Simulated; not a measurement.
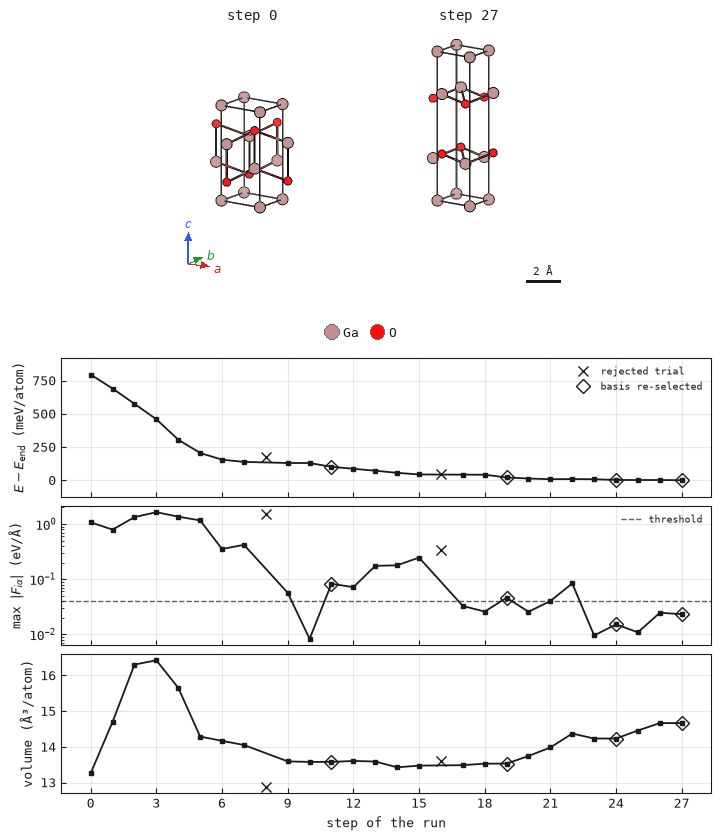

First and last geometry of a relaxation of crystalline Ga₃O₂ (built on the A-type sesquioxide_164 type) (coarse preliminary run), with the history of the run. The picture is a ball-and-stick view of the cell of the calculation, seen slightly off an axis.

Case: anti-A-type sesquioxide type (P-3m1, No. 164).

The calculation used an electronic-structure code, DFT PBE, scalar-relativistic, plane waves, PAW. Settings: plane-wave cutoff 420 eV; k-point mesh 6 × 6 × 4; occupations gaussian; smearing width 0.1 eV; no spin polarisation; cell and atoms relaxed; force threshold 0.04 eV/Å; at most 70 steps.

Question: Read the history and describe the run.

Answer: It converged. The largest moves relative to the cell, 0.87 Å, are those of Ga atoms. By element the largest moves are Ga 0.87 Å, O 0.86 Å. The volume changes by +10.6 %, with a = b 3.665 → 3.080 Å (−15.9 %), c 5.702 → 8.923 Å (+56.5 %). Some distances before and after: Ga–O 2.281 → 3.584 Å, Ga–O 2.207 → 1.931 Å. Near contacts open: Ga–O (2.28 → 3.58 Å). Among the angles between lasting bonds that change: O–Ga–O 112.3° → 105.8°, Ga–O–Ga 112.3° → 105.8°. The space group stays P-3m1 (No. 164). Over 21 accepted moves (27 points after the start) the energy falls by 795 meV per atom. Largest force component: 1.1 eV/Å at the start, 0.023 eV/Å at the end. The pressure goes from 14.24 to 0.16 GPa. The line search rejected the trial steps at points 8, 16 of the run, counted from 0. At 4 points the geometry stayed and the basis and grid were re-selected for the new cell (energy shift of 28.8 meV per atom at most each time).

Timing: the PBE cell relaxation behind this (5 atoms in its input) took 1.7 min of wall time on one thread of Arm Neoverse V1, with a peak memory of 0.36 GiB. Command: `dft run input.yaml --threads 1 --pin off --max-ram 2560MiB --backend cpu --events-out ev --progress --plain --runs-dir out`. The host was shared, so the time is rough. The program was a development build.
